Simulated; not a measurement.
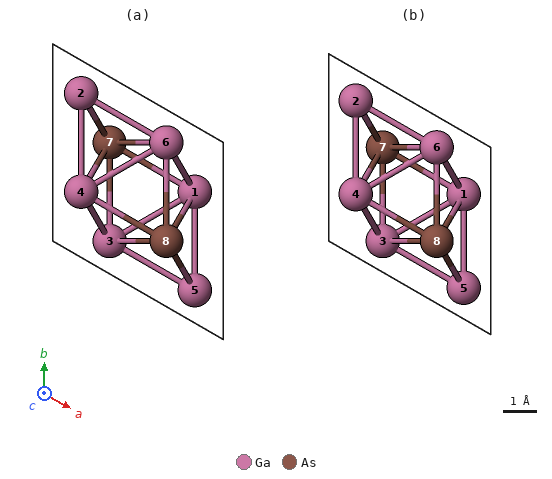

The structure of crystalline Ga$_{3}$As (built on the Ni3Sn (D0_19)_194 type) before (left) and after (right) a relaxation, at one scale.

Style: ball-and-stick. Shown: the cell of the calculation, along the c axis.

Case: Ni3Sn (D0_19) type (P6_3/mmc, No. 194).

All numbers below come from DFT r2SCAN, scalar-relativistic, plane waves, PAW. (plane-wave cutoff 500 eV; k-point mesh 6 × 6 × 8; occupations gaussian; smearing width 0.1 eV; no spin polarisation; cell and atoms relaxed; force threshold 0.01 eV/Å; at most 80 steps)

What changed between the two?

Answer. Over 10 accepted moves (12 points after the start) the energy falls by 17.1 meV per atom. Largest force component: 0.03 eV/Å at the start, 0.0014 eV/Å at the end. The pressure goes from −3.31 to −0.03 GPa. The line search rejected the trial step at point 9 of the run, counted from 0. At 1 point the geometry stayed and the basis and grid were re-selected for the new cell (energy shift of 0.3 meV per atom at most each time). No atom moves by more than 0.005 Å relative to the cell. The volume changes by −7.7 %, with a = b 6.147 → 5.838 Å (−5.0 %), c 4.934 → 5.049 Å (+2.3 %). Near-neighbour distances that change, for instance: Ga1–Ga3 3.079 → 2.923 Å, Ga1–As7 3.073 → 2.919 Å, Ga1–Ga3 (another image) 3.067 → 2.915 Å, Ga1–Ga2 3.041 → 3.036 Å. Among the angles between lasting bonds that change: Ga3–Ga4–Ga3 108.4° → 112.5°, Ga3–Ga4–Ga5 60.8° → 57.5°. The space group stays P6_3/mmc (No. 194). The run took 11 min on 1 thread of Arm Neoverse V2, with other jobs on the host, peak memory 0.94 GiB.
